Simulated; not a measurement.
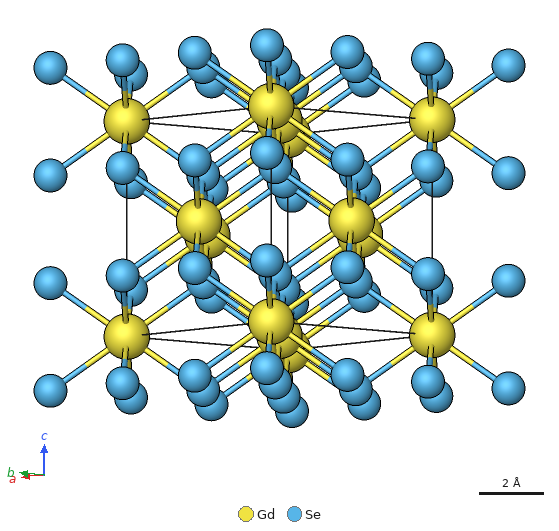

This is crystalline GdSe2 (built on the fluorite type). A ball-and-stick model of the conventional cell (4 times the calculation's cell), seen from a free direction. Lengths and directions refer to the drawn axes.

The calculation used DFT PBEsol, scalar-relativistic, plane waves, PAW. Set-up: plane-wave cutoff 420 eV; k-point mesh 8 × 8 × 8; occupations gaussian; smearing width 0.05 eV; collinear spin.

Now this is done to it. The cell is strained by −1.0 % along c and none across it (volume −1.0 %), the atoms keeping their fractional coordinates. No relaxation follows.

Q: Predict the response.

A: Among the bonded contacts that change: Gd–Se 2.941 → 2.931 Å. The space group (tolerance 0.01 Å) goes from Fm-3m (No. 225) to I4/mmm (No. 139). The energy changes by less than 1 meV per atom. The pressure goes from 0.0 to 0.6 GPa. The principal stresses (compression positive) are −0.6 GPa along c and 1.2 GPa across it. All forces vanish by symmetry. The absolute magnetisation per cell goes from 7.16 to 7.17 μB (net moment 6.74 and 6.72 μB).

Wall-clock times with 3 atoms in the input: PBEsol single point, 18 s; PBEsol elastic-constant run, 2.1 min. They ran on 4 threads (processor not recorded). Each time covers all that its run computed. The program was a development build.
